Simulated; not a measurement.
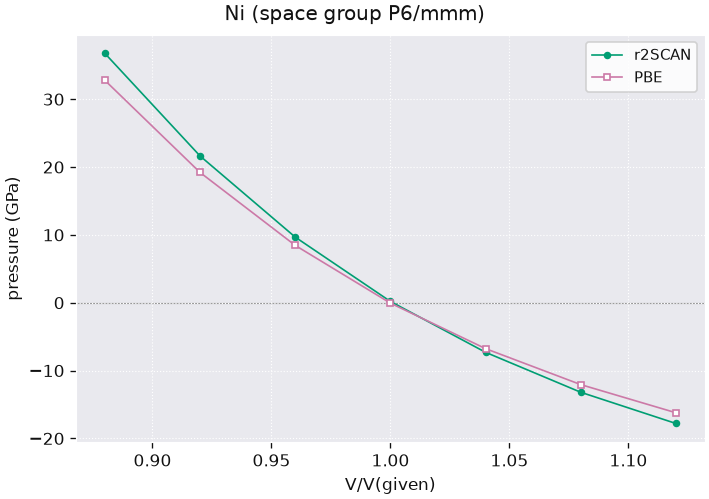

Plotted: pressure against V/V(given), with one curve for each functional, for Ni (space group P6/mmm).

Computed with an electronic-structure code: plane-wave DFT, scalar-relativistic PAW made under PBE with cores redone for the functional, no dispersion; the given relaxed cell is scaled uniformly, energy at zero smearing counts from the unscaled cell, pressure at the given Fermi-Dirac smearing is positive in compression. All runs: spin-polarised.

- smearing width: 0.05 eV
- k mesh: 10×10×15

Settings that differ: r2SCAN: wave cutoff 500 eV; PBE: wave cutoff 420 eV; V(given) differs: r2SCAN 10.71 Å³/atom, PBE 11.12 Å³/atom.

Order the curves by fitted bulk modulus, smallest first.

PBE 189, r2SCAN 209 GPa.

For r2SCAN: what does the pressure do across the range?

It falls from 36.75 GPa at V/V(given) 0.88 to −17.80 GPa at 1.12, and changes sign near 1.00.

For PBE: read off the course of the pressure.

It falls from 32.78 GPa at V/V(given) 0.88 to −16.22 GPa at 1.12, and changes sign near 1.00.

Note: search for a lower magnetic state is off.

Wall times with 3 atoms in the input: PBE equation of state (7 runs), 33 to 51 s each; r2SCAN equation of state (7 runs), 84 s to 2.3 min each. They ran on one thread of Intel Xeon Platinum 8259CL (Skylake/Cascade Lake). Each time covers all that its run computed. The hosts were shared with other jobs. The program was a development build.
